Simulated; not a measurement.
System: SnO, space group P6_3/mmc (No. 194), 4 atoms in the cell, NiAs type.

```cif
data_structure
_symmetry_space_group_name_H-M 'P6_3/mmc'
_symmetry_Int_Tables_number 194
_cell_length_a 3.4233
_cell_length_b 3.4233
_cell_length_c 6.4180
_cell_angle_alpha 90.000
_cell_angle_beta 90.000
_cell_angle_gamma 120.000
_cell_volume 65.13
loop_
_atom_site_label
_atom_site_type_symbol
_atom_site_symmetry_multiplicity
_atom_site_Wyckoff_symbol
_atom_site_fract_x
_atom_site_fract_y
_atom_site_fract_z
_atom_site_occupancy
Sn1 Sn 2 a 0.00000 0.00000 0.00000 1
O1 O 2 c 0.33333 0.66667 0.25000 1
```

Level of theory: DFT, PBE, plane waves, PAW, no spin polarisation, 12×12×4 k mesh, 420 eV cutoff, Fermi-Dirac smearing of 0.02 eV.

What does the calculation give for the electronic structure? The path is Γ–M–K–Γ–A–L–H–A|L–M|H–K.

A metal: 2 bands cross the Fermi level along this path. The last band that the electron count would fill rises to 0.26 eV above the Fermi level at K, leaving holes there, and the next band dips to 0.57 eV below it between L and M, holding electrons: an overlap of 0.83 eV. Bands cross the Fermi level on Γ–M, M–K, K–Γ, L–M and H–K, and not on Γ–A, A–L, L–H and H–A.

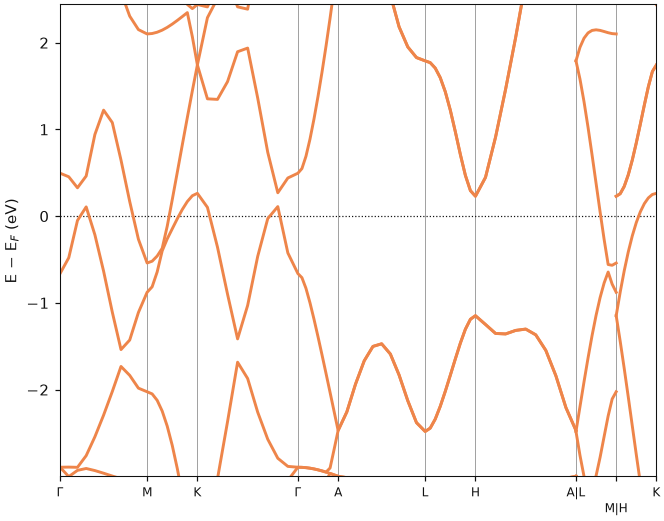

Band structure. Energies are counted from the Fermi level.

Timing: the PBE band structure behind this (4 atoms in its input) needed 8.1 s (wall time) on 2 threads of AMD EPYC 7R43 (Zen 3). Launch command: `dft run input.yaml --threads 2 --pin off --max-ram 2211MiB --backend cpu --events-out ev --progress --plain --runs-dir out`. The host was shared, and the program was a development build.
